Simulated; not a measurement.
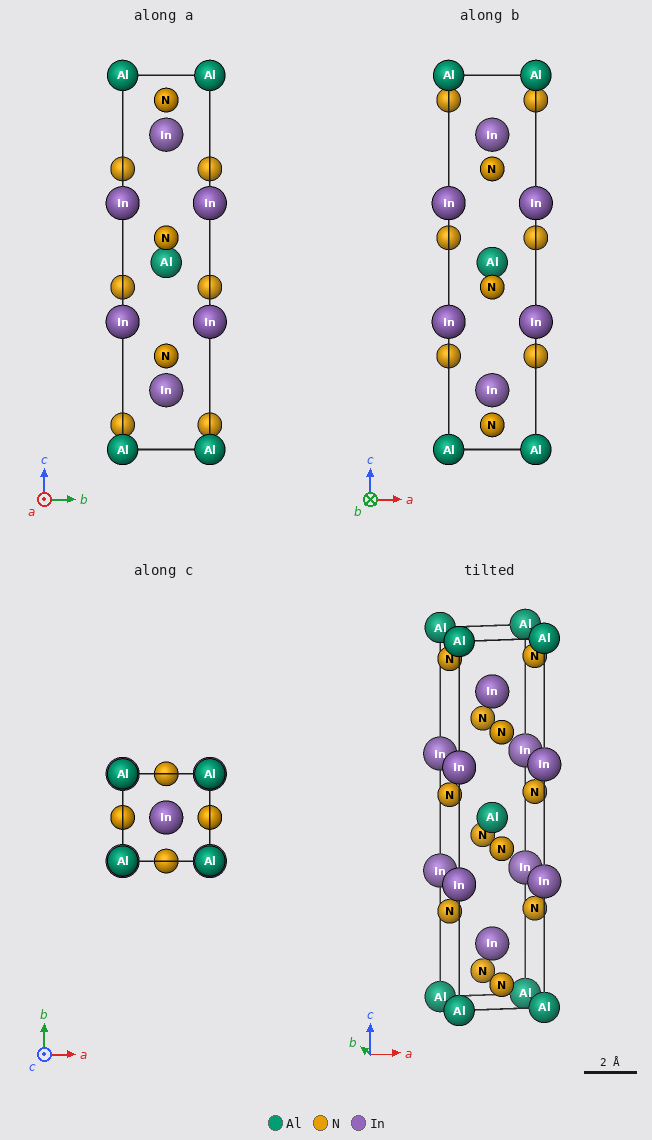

Spheres-only drawing of the structure, looking along the a axis, along the b axis, along the c axis and slightly off an axis. The wireframe shows the conventional unit cell.

Lattice parameters: a = 3.369 Å, b = 3.369 Å, c = 14.455 Å, α = 90.00°, β = 90.00°, γ = 90.00°.

Q: From the views, write a table of Wyckoff sites, with free fractional coordinates to two decimals.

A: Space group I-4m2 (No. 119).
```csv
atom,site,x,y,z
Al,2a,0.00,0.00,0.00
N,4f,0.50,0.00,0.43
In,4e,0.00,0.00,0.34
N,2c,0.00,0.50,0.25
```

It derives from a structure type filled with these elements by a generator (whether the compound takes this form wasn't checked). Earlier steps of the study, as a rule a relaxation of our own, may have changed the cell and positions, so they can lie some per cent off the listed ones. A calculation with the program used it as input.

Cost: the HSE06 single point behind this (6 atoms in its input) took 4.1 min of wall time on 4 threads of Arm Neoverse V1, with a peak memory of 3.9 GiB. The host was shared with other jobs. The program was a development build.
